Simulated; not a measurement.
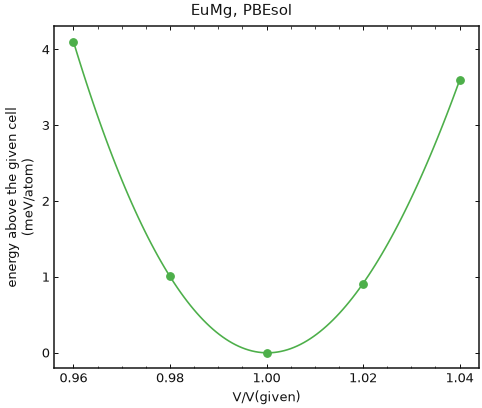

The figure shows the energy above the given cell against V/V(given) for EuMg, space group Pm-3m (No. 221) (cell built by us, not taken from a database).

Starting cell:
```
CELL_PARAMETERS angstrom
3.93414 0.00000 0.00000
0.00000 3.93414 0.00000
0.00000 0.00000 3.93414
ATOMIC_POSITIONS crystal
Eu 0.00000 0.00000 0.00000
Mg 0.50000 0.50000 0.50000
```

Computed with an electronic-structure code: plane-wave density functional theory, PAW datasets, Gaussian smearing 0.05 eV: equation of state, the given cell scaled in volume with shape and atoms relaxed at each volume (as far as symmetry leaves them free); third-order Birch-Murnaghan fit. Level: PBEsol, collinear spin. The state reached is ferromagnetic.

```
     setting     value
     PAW set    soft_2
 wave cutoff    420 eV
      k mesh     8×8×8
symmetry use  detected
```

V(given) is 30.45 Å³/atom.

This calculation gives: equilibrium volume 30.45 Å³/atom and bulk modulus 25.2 GPa.

Now Mg is replaced by Cd on all its sites, which gives EuCd in the same structure. How do these quantities change?

The equilibrium volume falls from 30.45 to 28.16 Å³/atom (−7.5 %) and the bulk modulus rises from 25.2 to 37.9 GPa (+50 %).

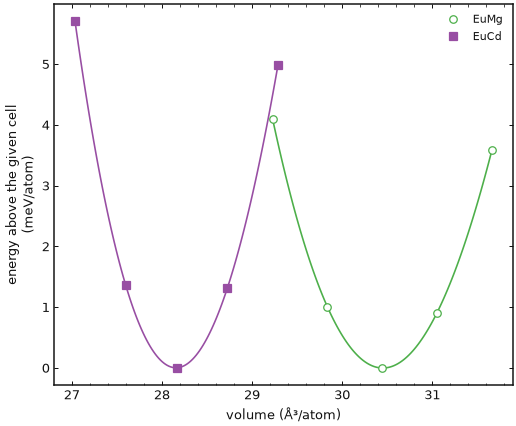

The two results together.

For EuCd, limits of the calculation: not tested for a lower state.

V0 and the bulk modulus come from third-order Birch–Murnaghan fits.

Cost: 10 of the runs behind this (inputs of 2 atoms) took 5.4 to 13 s of wall time each (median 6.4 s), on 4 threads (processor not recorded). Launch command: `dft run input.yaml --threads 4 --pin off --max-ram 4096MiB --backend cpu --events-out ev --progress --plain --runs-dir out`. The program was a development build.
